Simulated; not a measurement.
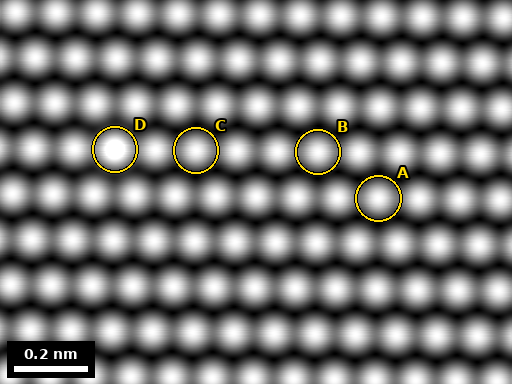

Z-contrast image of Co (Fd-3m, No. 227) along [210]. The image is simulated as a sum over atoms of Z^1.7, blurred by a 0.76 Å probe (no channelling). The probe carries 25 % of its weight in a tail 2.5 times as wide. The display is stretched by a gamma of 0.65; percentages refer to the linear signal. A slight drift was added.

The sample is 4 repeats (44.5 Å) thick. One point defect was put into the perfect crystal, without relaxing the atoms around it. Brightness is counted from the darkest point of the image. Host structure: coordinates from a relaxation with DFT, RPBE, plane waves (420 eV) with PAW, scalar-relativistic; the starting structure was generated, so it need not be a known form of this composition.

Which ringed column holds the defect, and does it scatter more or less than its equals?

D; it scatters more. The column holds 4 atoms (Co) through the sample, and one Co atom is replaced by Rh, so its peak rises to about 145 % of that of its equals.

Time and hardware: the RPBE relaxation behind this (2 atoms in its input) took 4 s on 2 threads (processor not recorded). The program was a development build.
